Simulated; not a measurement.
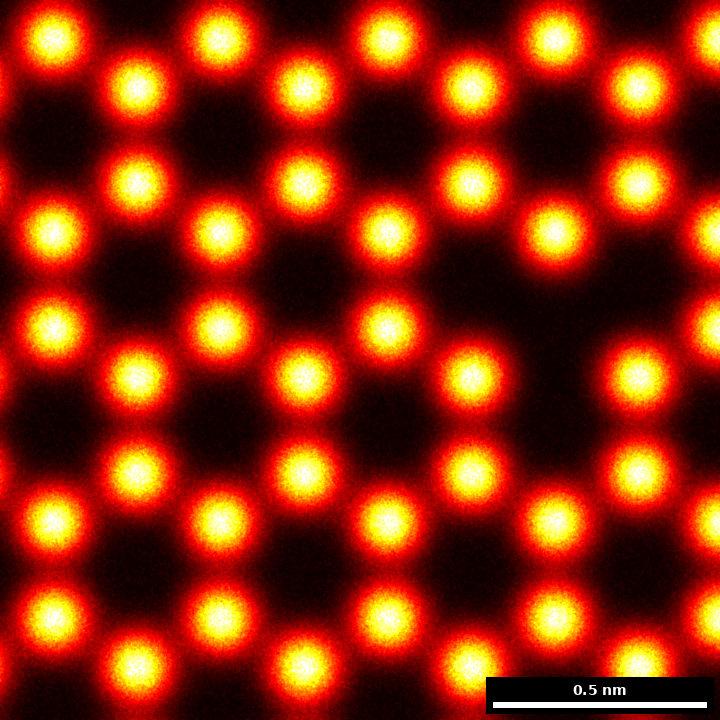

HAADF-like image of Th2N3 (P-3m1, No. 164) along [001]. Simulated incoherent Z contrast: every atom adds Z^1.7 spread by a probe of 1.30 Å full width; channelling and multiple scattering are left out. Shot noise was added.

The sample is 1 repeat (6.2 Å) thick. One point defect was put into the perfect crystal, without relaxing the atoms around it. Brightness is counted from the darkest point of the image. Host structure: the end point of a relaxation at fixed volume with the program, DFT r2SCAN, scalar-relativistic, plane waves, PAW.

### Where is the defect (in Å from the left and the top edge), and what does its contrast suggest?

At about 13 Å from the left and 8 Å from the top. The column has all but vanished there, which points to a vacancy or a much lighter atom. The column holds 2 atoms (Th + N) through the sample, and one Th atom is missing, so its peak vanishes.

The r2SCAN fixed-volume relaxation behind this (5 atoms in its input) took 18 s of wall time on 8 threads (processor not recorded). The program was a development build.
